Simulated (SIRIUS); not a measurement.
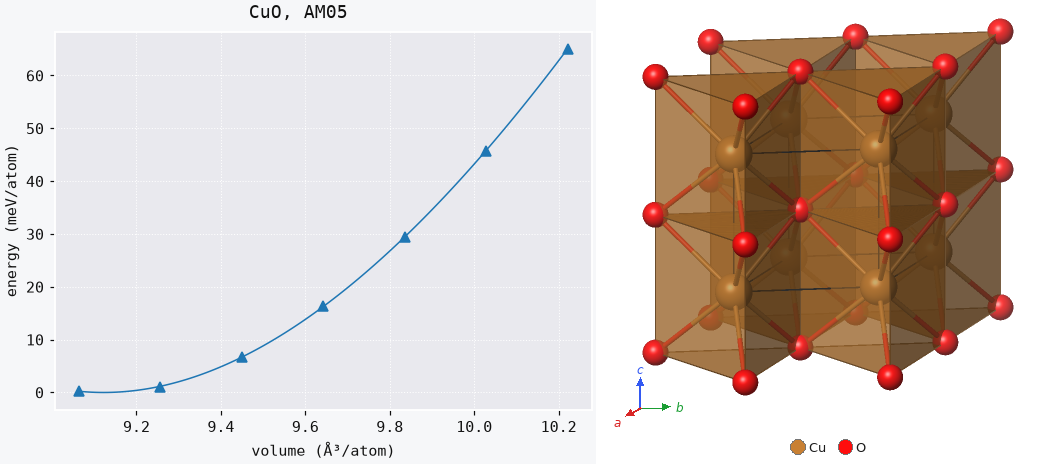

The picture above shows the energy against volume for CuO, space group P-6m2 (No. 187) (cell built by us, not taken from a database). The conventional cell is drawn beside the plot.

Cell as given: a = 2.836 Å, b = 2.836 Å, c = 2.768 Å, α = 90.00°, β = 90.00°, γ = 120.00°; 2 atoms.

Computed with SIRIUS 7.12.0: all-electron LAPW DFT, no spin polarisation; energies at scaled volumes of the given cell, shape and fractions fixed, counted from the fit's minimum, third-order Birch-Murnaghan fit. Level: AM05.

k mesh 6×6×5; occupations Fermi–Dirac; smearing width 0.05 eV; potentials all electron FP LAPW; program settings basis apw+lo standard, gk cutoff 4.62 1/bohr, pw cutoff 24 1/bohr.

Question: What equilibrium volume and bulk modulus follow from the curve?

Answer: A third-order Birch–Murnaghan fit gives V0 = 9.12 Å³/atom, B0 = 195 GPa and B′ = 4.6.

Limits of the calculation: coarse k mesh; the atomic fractions, and in a volume scan the shape, are frozen while scaling, which makes layered, chain and framework solids too stiff.

The AM05 equation of state behind this (2 atoms in its input) needed 3.3 min of wall time on 2 threads of Arm Neoverse V2. The host was shared with other jobs.
